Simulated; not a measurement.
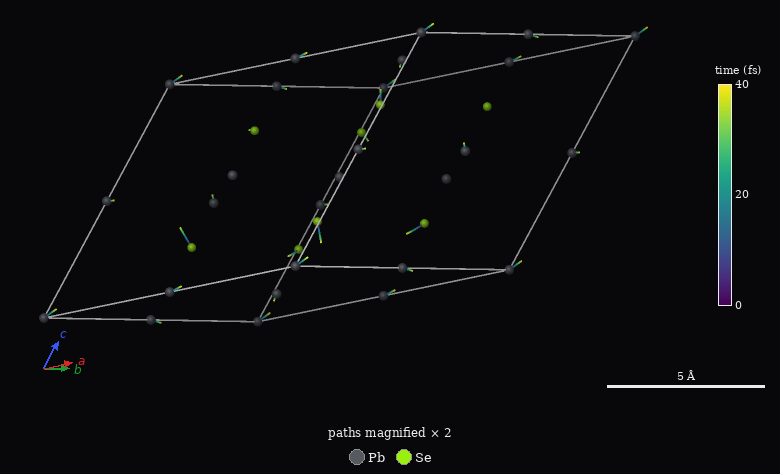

A Born-Oppenheimer molecular dynamics run of a 16-atom cell of PbSe (built on the rocksalt type), 40 fs long. Lines trace each atom's path, coloured by time; spheres stand at the starting positions. The excursions are magnified 2 times. Seen from a free direction in the reduced simulation cell.

Level of theory: DFT, PBEsol, plane waves, PAW. Set-up: plane-wave cutoff 420 eV; k-point mesh 2 × 2 × 2; Fermi-Dirac smearing 0.19 eV; Nosé-Hoover thermostat (NVT); set temperature 2200 K; time step 2 fs.

How do the atoms move?

Root-mean-square distances from the starting positions over the second half, with the common drift of all atoms taken out: Se 0.26 Å, Pb 0.13 Å. The run lasts only 40 fs, too short to tell vibration from diffusion. Over the second half the temperature averages 1699 K (spread ±192 K). The potential energy still changes at the end, so equilibrium isn't shown. The potential energy in the second half lies on average 61.7 meV per atom above the first frame.

Run time: the PBEsol dynamics run behind this (16 atoms in its input) took 2.8 min (wall time) on 4 threads of Arm Neoverse V1, with a peak memory of 2.1 GiB. The host was shared, and the program was a development build.
